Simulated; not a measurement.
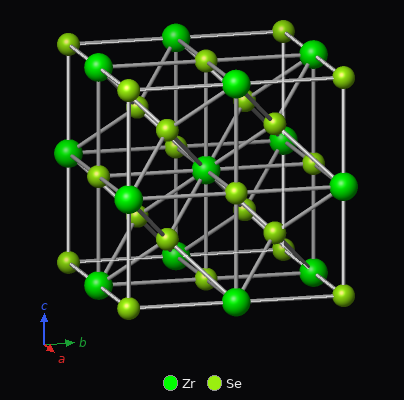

Drawn in the ball-and-stick manner and seen slightly off an axis. Lines trace the edges of the conventional unit cell. Cell: a = 6.86 Å, b = 6.86 Å, c = 6.86 Å, α = 90.00°, β = 90.00°, γ = 90.00°.

Starting structure: a random cell made by a generator, so it need not be a real form of the compound. Earlier steps of the study may have refined or changed the cell and positions. The program was used for an electronic-structure calculation on it.

Describe the crystal.

Formula: ZrSe$_{3}$. The atoms follow space group Fm-3m (No. 225); the Bravais lattice is face-centred cubic. Type of structure: D0₃ (BiF₃ or Fe₃Al type). In the cell are 4 Zr, 12 Se, which makes 4 formula units. About every Zr there are 14 Se at about 3.0 to 3.4 Å. Se takes two kinds of site: 8c with four Zr in a tetrahedral arrangement at about 3.0 Å; 4a with six Zr in an octahedral arrangement at about 3.4 Å. The bonds build a three-dimensional framework.

All computed values are from DFT PBE, scalar-relativistic, plane waves, PAW. Settings: a cutoff energy of 420 eV, k-points about 0.13 Å⁻¹ apart, Gaussian smearing of 0.1 eV, no spin polarisation.

Is it conducting or gapped at this level?

No gap: in this calculation bands cross the Fermi level.

State the Bader charges by element.

Zr +1.76 e; Se -0.75 to -0.26 e.

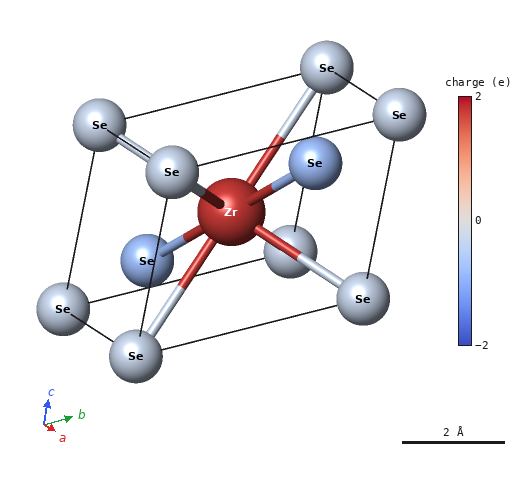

The atoms coloured by those charges. The run's cell of 4 atoms is drawn, so axes and origin can differ from the first picture.

Are forces and stress small enough to call this relaxed?

Yes. All forces vanish to within 0.01 eV/Å. The pressure is 0.0 GPa, close to zero.

Time and hardware: the PBE single point behind this (4 atoms in its input) needed 48 s of wall time on one thread of AMD EPYC 7R43 (Zen 3), with a peak memory of 0.59 GiB. Command: `dft run input.yaml --threads 1 --pin off --max-ram 2560MiB --backend cpu --events-out ev --progress --plain --runs-dir out`. The host was shared, so the time is rough. The program was a development build.
